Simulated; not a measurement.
## Electronic structure of ZnF2 in real space

```
Zn F
1.0
     4.64551    0.00000    0.00000
     0.00000    4.74476    0.00000
     0.00000    0.00000    3.14731
Zn F
2 4
Cartesian
  0.0000 0.0000 0.0000
  2.3228 2.3724 1.5737
  1.3339 1.5117 0.0000
  3.3116 3.2331 0.0000
  3.6566 0.8607 1.5737
  0.9889 3.8841 1.5737
```

Space group Pnnm; a generated structure, not necessarily the stable one; computed pressure about 5 GPa in this cell.

Theory: DFT PBE, scalar-relativistic, plane waves, PAW.

Core electrons are frozen (PAW), and the valence fields are smoothed inside the atomic spheres.

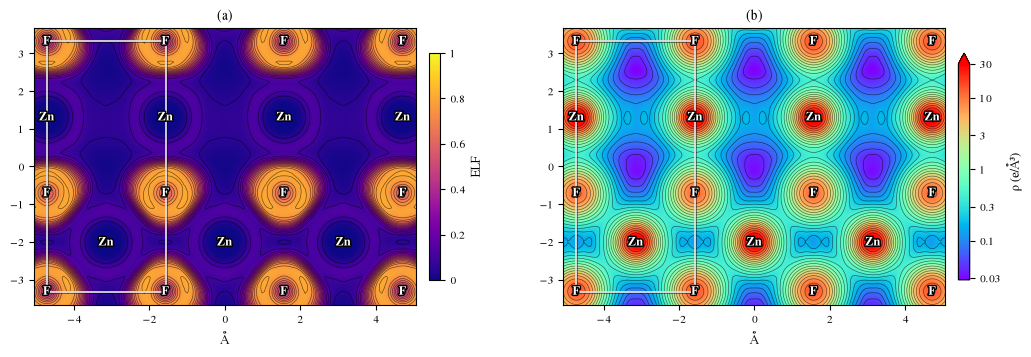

Figure 1. (a) ELF; (b) valence electron density on the (110) plane of the conventional cell.

What does the map show?

Answer. The plane passes through Zn and F nuclei.
Zn–F (2.02 Å): ρ at the midpoint is about 0.46 e/Å³; the ELF peaks at about 0.80 in the valence shell of F, 0.6 Å from its nucleus, and is about 0.15 at the midpoint: no shared electron pair shows on this line.
Between the atoms the lowest density in this plane is 0.03 e/Å³.

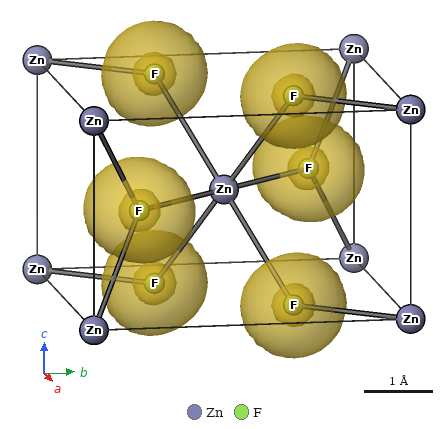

Figure 2. Isosurface of the ELF at 0.7 (yellow), seen slightly off an axis. Core shells and regions of very low density are left out. Sticks mark near contacts.

Where are the electrons localised?

Answer. The ELF exceeds this value in four regions wrapped around F (the valence shell of each), counted in one cell of 6 atoms. Any copies at cell faces, edges or corners count once.

Metal or insulator at this level of theory?

Answer. It is gapped, with a Kohn–Sham gap of 3.6 eV on the k-point mesh (the band edges may lie off the mesh, which would make the gap smaller).

The PBE cell relaxation behind this (6 atoms in its input) took 54 s on 3 threads of Arm Neoverse V1, with a peak memory of 0.52 GiB. The command was `dft run input.yaml --threads 3 --pin off --max-ram 8192MiB --backend cpu --events-out ev --progress --plain --runs-dir out`. The host was shared, and the program was a development build.
